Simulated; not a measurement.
A series of calculations on Be16H

### Relaxation

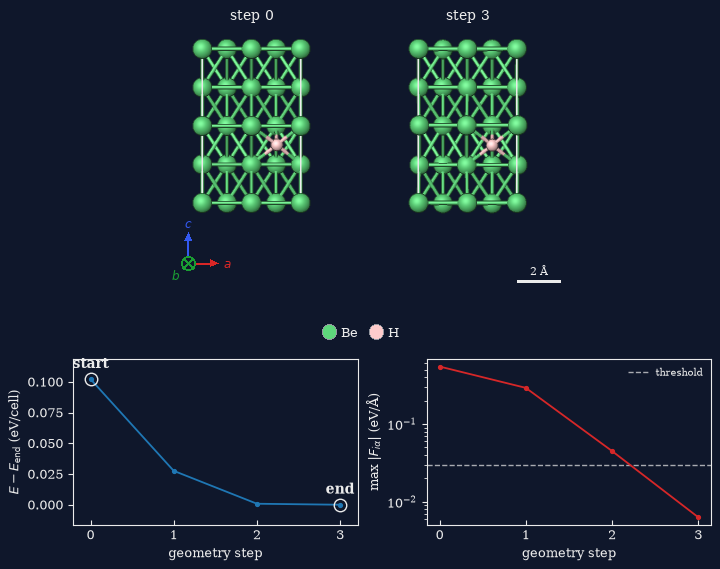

First and last geometry of a relaxation of a defect cell of composition Be16H, with the history of the run. A ball-and-stick model of the cell of the calculation, seen along the b axis.

It is an interstitial H in hcp Be. The run was meant to prepare an end point of a later path (interstitial hop) calculation, from a guessed geometry; whether the relaxed structure still is that end point isn't judged here.

All numbers below come from an electronic-structure code, DFT PBE, scalar-relativistic, plane waves, PAW. Set-up: plane-wave cutoff 420 eV; k-point mesh 4 × 4 × 3; occupations gaussian; smearing width 0.1 eV; no spin polarisation; atoms relaxed in a fixed cell; force threshold 0.03 eV/Å; at most 60 steps.

Did the run converge, and what did it change?

It converged. The energy falls by 0.102 eV per cell of the calculation in 3 geometry steps. The largest force component goes from 0.55 to 0.0063 eV/Å. The largest moves, 0.056 Å, are those of Be atoms. By element the largest moves are Be 0.056 Å, H 0.040 Å. The lattice vectors keep their values. Near-neighbour distances that change, for instance: Be–Be 2.290 → 2.375 Å, Be–Be 2.290 → 2.205 Å, Be–H 1.569 → 1.650 Å, Be–Be 2.229 → 2.300 Å. Among the angles between lasting bonds that change: Be–H–Be 177.3° → 179.8°. Cost: 19 s on 1 thread of Arm Neoverse V2, with other jobs on the host, peak memory 0.36 GiB.

```
step  E − E(0), meV/atom  largest force component, eV/Å
   0                0.00                         0.5478
   1               -4.39                         0.2915
   2               -5.97                         0.0450
   3               -6.01                         0.0063
```

Limits of the set-up: the k-point mesh may be coarse for a cell with partly filled bands; the periodic images lie only 4.0 Å apart, so the values are limited by the cell's size.

### Relaxation

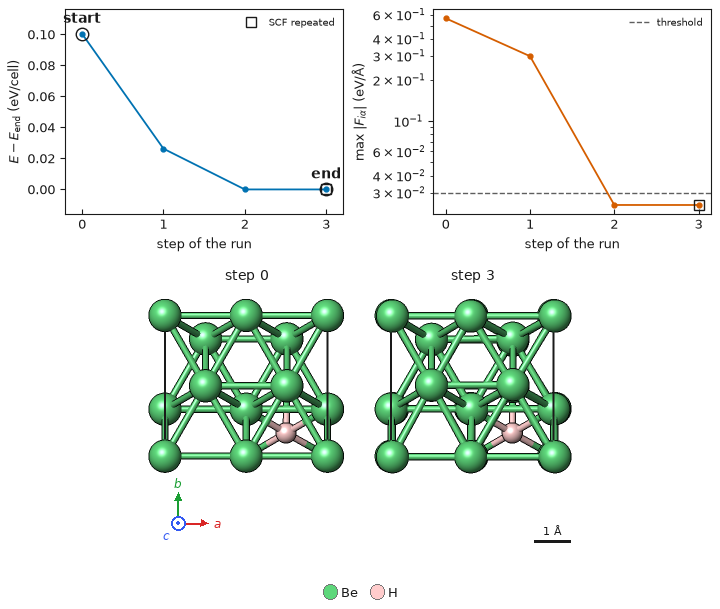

First and last geometry of a relaxation of a defect cell of composition Be$_{16}$H, with the history of the run. Style: ball-and-stick. Shown: the cell of the calculation, along the c axis.

It is an interstitial H in hcp Be. The run was meant to prepare an end point of a later path (interstitial hop) calculation, from a guessed geometry; whether the relaxed structure still is that end point isn't judged here.

Theory: DFT PBE, scalar-relativistic, plane waves, PAW.

The input:
```yaml
crystal:
  lattice:
    - [-2.29, -3.966396, 0.0]
    - [3.435, -1.983198, 0.0]
    - [0.0, 0.0, 7.17686]
  atoms:
    - { symbol: Be, position: [0.75000007, 0.50000004, 0.0] }
    - { symbol: Be, position: [0.50000004, 0.33333336, 0.25] }
    - { symbol: Be, position: [0.75000007, 0.50000004, 0.5] }
    - { symbol: Be, position: [0.50000004, 0.33333336, 0.75] }
    - { symbol: Be, position: [0.50000003, 2.0e-08, 0.0] }
    - { symbol: Be, position: [0.25000004, 0.83333336, 0.25] }
    - { symbol: Be, position: [0.50000003, 2.0e-08, 0.5] }
    - { symbol: Be, position: [0.25000004, 0.83333336, 0.75] }
    - { symbol: Be, position: [0.25000003, 0.50000002, 0.0] }
    - { symbol: Be, position: [1.0e-08, 0.33333334, 0.25] }
    - { symbol: Be, position: [0.25000003, 0.50000002, 0.5] }
    - { symbol: Be, position: [1.0e-08, 0.33333334, 0.75] }
    - { symbol: Be, position: [0.0, 0.0, 0.0] }
    - { symbol: Be, position: [0.75000008, 0.83333338, 0.25] }
    - { symbol: Be, position: [0.0, 0.0, 0.5] }
    - { symbol: Be, position: [0.75000008, 0.83333338, 0.75] }
    - { symbol: H, position: [0.74513805, 0.16500126, 0.12196297] }
basis:
  ecutwfc: 420.0
kpoints:
  mp_grid: { grid: [4, 4, 3] }
hamiltonian:
  xc: pbe
scf:
  occupations: { method: gaussian, width: 0.1 }
  lower_state_search: "off"
relax:
  f_tol: 0.03
  max_steps: 60
  adjacent_minimum: "off"
```

Command:
```bash
dft run input.yaml --threads 1 --pin off --max-ram 3072MiB --backend cpu --events-out ev --progress --plain --runs-dir out
```

Did the run converge, and what did it change?

Answer. It converged. The largest moves, 0.054 Å, are those of Be2, Be5 and Be10. Be10 goes roughly along [2 1 1]. By element the largest moves are Be 0.054 Å, H 0.012 Å. The cell doesn't change. Near-neighbour distances that change, for instance: Be2–Be10 2.290 → 2.377 Å, Be2–Be10 (another image) 2.290 → 2.203 Å, Be5–Be13 2.290 → 2.375 Å, Be5–Be13 (another image) 2.290 → 2.205 Å. After 2 accepted moves (3 points after the start) the energy has fallen by 0.100 eV per cell of the calculation. Largest force component: 0.56 eV/Å at the start, 0.024 eV/Å at the end. 1 step only repeated the SCF at the same geometry.

Limits of the set-up: the k-point mesh may be coarse for a cell with partly filled bands; the periodic images lie only 4.0 Å apart, so the values are limited by the cell's size.

### Path

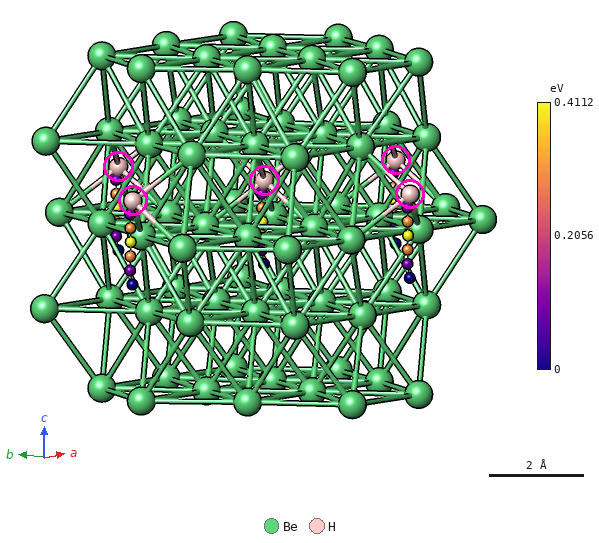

A search for the minimum-energy path of Be with an interstitial H (17 atoms in the cell) by the nudged elastic band. Images are numbered from 0 (start) to 6 (end). The start is drawn whole; smaller spheres mark the moving atoms (H) in the later images, joined by lines and coloured by the energy of the image relative to the start. Style: ball-and-stick. Shown: the atoms within 5.1 Å of the middle of the path, from a free direction. The moving atom is ringed, with any periodic copies. Bonds to atoms that aren't drawn are left out.

These are results of DFT PBE, scalar-relativistic, plane waves, PAW, not measurements. Run with plane-wave cutoff 420 eV; k-point mesh 4 × 4 × 3; Gaussian smearing 0.1 eV; 5 movable images; climbing image; force threshold 0.05 eV/Å; iteration limit 51; optimiser FIRE; starting path by image-dependent pair potential.

### What moves, how far, and at what cost in energy?

The H atom travels furthest, 1.81 Å from end to end, along −c, on a straight line. At the highest image its nearest neighbour (Be) is 1.39 Å away, against 1.64 Å at the start, and the surrounding atoms stand up to 0.05 Å off the mean of their end positions. The barrier is about 0.41 eV in both directions, with image 3 at the top; the ends have nearly the same energy. The band converged in 27 iterations. The climbing image converged on the top of the path. A check of its curvatures didn't confirm a first-order saddle.

Limits of the set-up: the k-point mesh may be coarse for a cell with partly filled bands; the periodic images lie only 4.0 Å apart, so the values are limited by the cell's size.

The run took 15 min on 1 thread of Arm Neoverse V2, on a shared host, peak memory 0.6 GiB.
